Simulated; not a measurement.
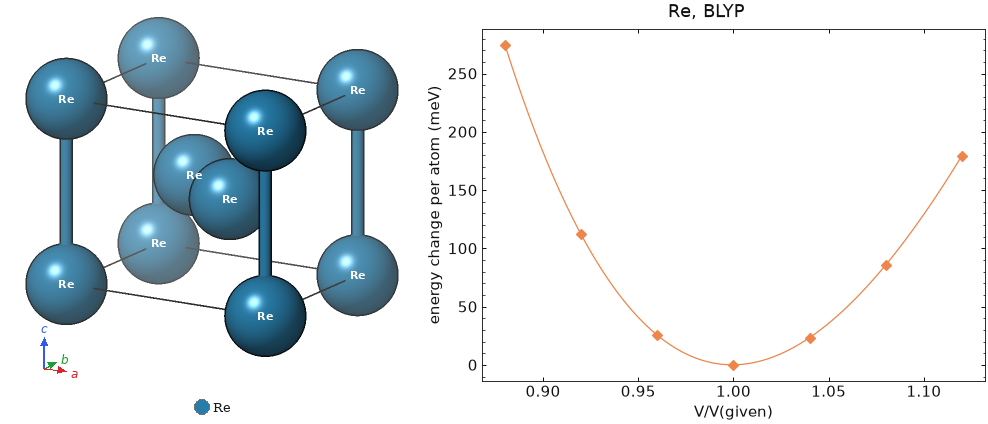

The picture above shows the energy change per atom against V/V(given) for Re, space group P6/mmm (No. 191). The conventional cell is drawn beside the plot.

Starting cell:
```yaml
crystal:
  lattice:
    - [4.43232, 0.00000, 0.00000]
    - [-2.21616, 3.83850, 0.00000]
    - [0.00000, 0.00000, 2.78735]
  atoms:
    - { symbol: Re, position: [0.00000, 0.00000, 0.00000] }
    - { symbol: Re, position: [0.33333, 0.66667, 0.50000] }
    - { symbol: Re, position: [0.66667, 0.33333, 0.50000] }
```

Computed with an electronic-structure code: plane-wave DFT, scalar-relativistic PAW made under PBE with cores redone for the functional, no dispersion; the given relaxed cell is scaled uniformly, energy at zero smearing counts from the unscaled cell, pressure at the given Fermi-Dirac smearing is positive in compression. Level: BLYP, no spin polarisation.

- wave cutoff: 420 eV
- smearing width: 0.1 eV
- k mesh: 9×9×13

V(given) is 15.81 Å³/atom.

From this curve and the settings, what does the calculation give for the pressure at the same points?

The pressure falls from 52.51 GPa at V/V(given) 0.88 to −26.89 GPa at 1.12, and changes sign near 1.00.

```json
{"V/V(given)": "0.88", "pressure (GPa)": "52.51"}
{"V/V(given)": "0.92", "pressure (GPa)": "31.01"}
{"V/V(given)": "0.96", "pressure (GPa)": "13.79"}
{"V/V(given)": "1.00", "pressure (GPa)": "-0.02"}
{"V/V(given)": "1.04", "pressure (GPa)": "-11.06"}
{"V/V(given)": "1.08", "pressure (GPa)": "-19.88"}
{"V/V(given)": "1.12", "pressure (GPa)": "-26.89"}
```

Cost: 7 timed runs behind this (BLYP equation of state; inputs of 3 atoms) needed 1.2 to 1.9 s of wall time each (median 1.2 s), on 2 threads of Intel Xeon 6975P-C (Granite Rapids). The hosts were shared with other jobs. The program was a development build.
